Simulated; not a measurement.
System: K₃ClO, space group Pm-3m (No. 221), 5 atoms in the cell.

```yaml
crystal:
  lattice:
    - [5.12378, 0.00000, 0.00000]
    - [0.00000, 5.12378, 0.00000]
    - [0.00000, 0.00000, 5.12378]
  atoms:
    - { symbol: O, position: [0.00000, 0.00000, 0.00000] }
    - { symbol: Cl, position: [0.50000, 0.50000, 0.50000] }
    - { symbol: K, position: [0.50000, 0.00000, 0.00000] }
    - { symbol: K, position: [0.00000, 0.50000, 0.00000] }
    - { symbol: K, position: [0.00000, 0.00000, 0.50000] }
```

Level of theory: DFT with PBE, PAW plane waves, no spin polarisation, 5×5×5 k mesh, Gaussian smearing of 0.04 eV.

What will the band structure look like? The path is Γ–X–M–Γ–R–X–R–M.

The material is gapped. The gap along this path is 1.04 eV and direct: both edges lie at Γ. Three bands meet at the valence-band top at Γ: it is triply degenerate (spin aside). The top valence band spans 1.1 eV and the lowest conduction band 3.0 eV. The direct gaps are 4.15 eV at M, 5.17 eV at R and 2.77 eV at X.

The structure was built from a prototype or by substitution, so it need not be a known phase.

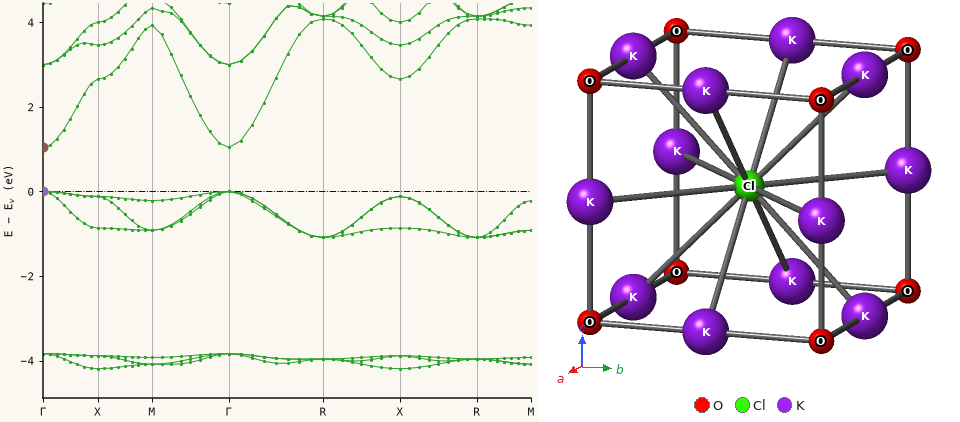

Band structure, beside the structure. Energies are counted from the top of the valence band. The path runs straight from each named point to the next.

The run behind this (5 atoms in its input) took 28 s on one thread (processor not recorded). The program was a development build.
